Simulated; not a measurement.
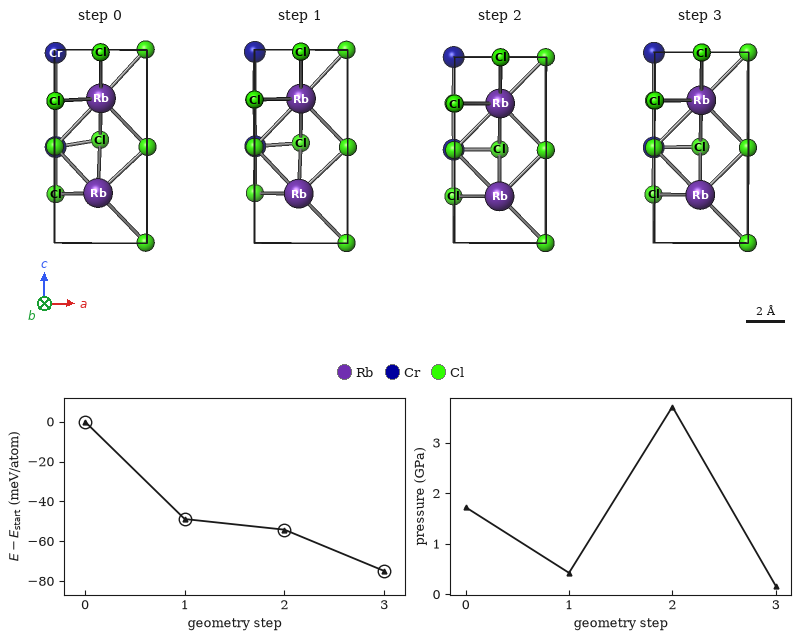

Frames of a relaxation of solid RbCrCl$_{3}$ (a generated structure, set up in P1) (coarse preliminary run), marked on the history of the run. Style: ball-and-stick. Shown: the cell of the calculation, along the b axis.

Method: DFT PBE, scalar-relativistic, plane waves, PAW.

Input file:
```yaml
crystal:
  lattice:
    - [-0.008399047, 4.9247645111, 0.0660114396]
    - [-0.0026420146, 0.0660114396, 5.0161575755]
    - [10.2813801005, -0.016798094, -0.0052840292]
  atoms:
    - { symbol: Rb, position: [0.4705056673, 0.4852975693, 0.2591911631] }
    - { symbol: Rb, position: [0.5021371187, 0.4971045786, 0.7493021681] }
    - { symbol: Cr, position: [1.0120928634, 0.9657963424, -0.0161048447], spin: 3.84 }
    - { symbol: Cr, position: [1.0120605846, 0.9812814739, 0.4962684228], spin: 3.84 }
    - { symbol: Cl, position: [0.0118793556, 0.9842191477, 0.2528051805] }
    - { symbol: Cl, position: [0.0094335055, 0.0027762111, 0.7351381384] }
    - { symbol: Cl, position: [0.4921963038, 0.9640581676, 0.5344267801] }
    - { symbol: Cl, position: [0.4989895397, 1.0514201076, -0.0125896795] }
    - { symbol: Cl, position: [0.0054146621, 0.5272996746, 0.498666612] }
    - { symbol: Cl, position: [0.9852903994, 0.5407467272, 0.0028960591] }
basis:
  ecutwfc: 420
kpoints:
  mp_grid: { grid: [4, 4, 2] }
hamiltonian:
  xc: pbe
scf:
  occupations: { method: gaussian, width: 0.2 }
  lower_state_search: "off"
output:
  forces: true
  stress: true
  eigenvalues: true
  populations: true
magnetization:
  spin_polarized: true
relax:
  adjacent_minimum: "off"
  f_tol: 0.025
  max_steps: 60
  cell: { stress_tol: 0.25 }
```

Launched with:
```bash
dft run input.yaml --threads 1 --pin off --max-ram 2048MiB --backend cpu --events-out ev --progress --plain --runs-dir out
```

> What happens along the run?

The run was cut off at its time limit before it had confirmed the relaxation, so the last structure need not be the relaxed one. The largest move relative to the cell is that of Cl7, 0.35 Å along [0 1 −1]. By element the largest moves are Cl 0.35 Å, Cr 0.19 Å, Rb 0.14 Å. The volume changes by −0.7 %, with a 4.925 → 4.994 Å (+1.4 %), b 5.017 → 4.976 Å (−0.8 %), c 10.281 → 10.147 Å (−1.3 %), α 90.1° → 89.9°, β 90.2° → 90.0°, γ 88.5° → 89.9°. Some distances before and after: Rb1–Cl8 3.992 → 3.622 Å, Cr3–Cl10 2.890 → 2.555 Å, Rb1–Cl7 3.854 → 3.554 Å, Rb2–Cl7 3.221 → 3.506 Å. Among the angles between lasting bonds that change: Cr4–Cl7–Cr4 161.4° → 178.2°, Cl7–Cr4–Cl7 161.4° → 178.2°, Cr3–Cl8–Cr3 160.1° → 176.1°. The space group stays P1 (No. 1). Over 3 geometry steps the energy falls by 74.9 meV per atom. The largest force component goes from 2.4 to 0.28 eV/Å. The pressure goes from 1.72 to 0.17 GPa. From step 0 to 1: Cl7 moves most (0.20 Å), volume +0.8 %, energy −48.9 meV per atom. From step 1 to 2: Cl8 moves most (0.19 Å), volume −9.3 %, energy −5.3 meV per atom. From step 2 to 3: Cr3 moves most (0.04 Å), volume +8.6 %, energy −20.7 meV per atom.

| step | E − E(0), meV/atom | largest force component, eV/Å | pressure, GPa | volume, Å³/atom |
| --- | --- | --- | --- | --- |
| 0 | 0.00 | 2.3910 | 1.72 | 25.394 |
| 1 | -48.86 | 1.2472 | 0.42 | 25.596 |
| 2 | -54.20 | 0.1236 | 3.71 | 23.212 |
| 3 | -74.91 | 0.2771 | 0.17 | 25.216 |

Time and hardware: the PBE cell relaxation behind this (10 atoms in its input) was stopped at its time limit after 6.5 min of wall time on one thread of Arm Neoverse V1, with a peak memory of 0.71 GiB. The host was shared with other jobs. The program was a development build.
